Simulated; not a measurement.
System: Cd (space group P6/mmm).

Computed with an electronic-structure code: plane-wave DFT, scalar-relativistic PAW made under PBE with cores redone for the functional, no dispersion; the given relaxed cell is scaled uniformly, energy at zero smearing counts from the unscaled cell, pressure at the given Fermi-Dirac smearing is positive in compression. All runs: no spin polarisation.

wave cutoff 420 eV; smearing width 0.1 eV; k mesh 8×8×11.

V(given) differs: RPBE 25.34 Å³/atom, BLYP 28.49 Å³/atom.

What does the calculation give for the pressure against V/V(given), with one curve for each functional? The cases: RPBE; BLYP.

The fitted equilibrium volumes, smallest first, are RPBE 25.41, BLYP 28.62 Å³/atom. The fitted bulk moduli, smallest first, are BLYP 11.1, RPBE 24.1 GPa. For RPBE, the pressure falls from 5.01 GPa at V/V(given) 0.88 to −1.83 GPa at 1.12, and changes sign near 1.00. For BLYP, the pressure falls from 2.57 GPa at V/V(given) 0.88 to −0.77 GPa at 1.12, and changes sign near 1.00.

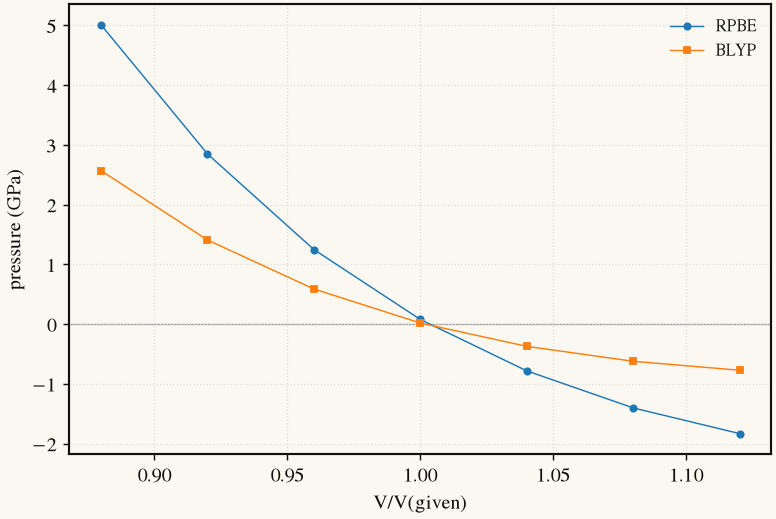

Timing: 14 timed runs behind this (inputs of 3 atoms) took 1.5 to 5.4 s of wall time each (median 3.1 s), on 2 threads of Intel Xeon 6975P-C (Granite Rapids) or Intel Xeon Platinum 8259CL (Skylake/Cascade Lake). The hosts were shared, so the times are rough. The program was a development build.
